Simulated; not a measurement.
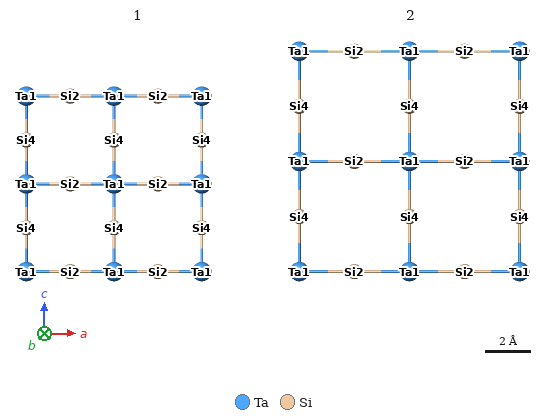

Two geometries of crystalline TaSi₃ (a generated structure, set up in Pm-3m) (coarse preliminary run), drawn at one scale. One is the start of a relaxation, the other its converged end. A ball-and-stick model of the cell of the calculation, repeated 2 × 1 × 2 with one cell outlined, seen along the b axis.

Theory: DFT PBE, scalar-relativistic, plane waves, PAW. Set-up: plane-wave cutoff 420 eV; k-point mesh 4 × 4 × 4; occupations gaussian; smearing width 0.1 eV; no spin polarisation; cell and atoms relaxed; force threshold 0.04 eV/Å; at most 70 steps.

Question: Which geometry has the lower energy?

Answer: Structure 2 is the relaxed one. The energy falls by 14.194 eV per cell of the calculation in 7 accepted moves (9 points after the start). All forces vanish by symmetry, so only the cell relaxes. Pressure: 132.36 GPa at the start and 0.09 GPa at the end. At 2 points the geometry stayed and the basis and grid were re-selected for the new cell (energy shift of 0.143 eV per cell of the calculation at most each time). The atoms keep their places relative to the cell (all moves are under 0.005 Å). The drawn cell changes as follows: a = b = c 3.902 → 4.900 Å (+25.6 %); the volume changes by +98.1 %. Some distances before and after: Si–Si 2.759 → 3.465 Å, Si–Ta 1.951 → 2.450 Å. The space group stays Pm-3m (No. 221). Cost: 6.8 s on 1 thread of Intel(R) Xeon(R) 6975P-C (Granite Rapids) (shared host), peak memory 0.4 GiB.

Limits of the set-up: the k-point mesh may be coarse for a cell with partly filled bands.
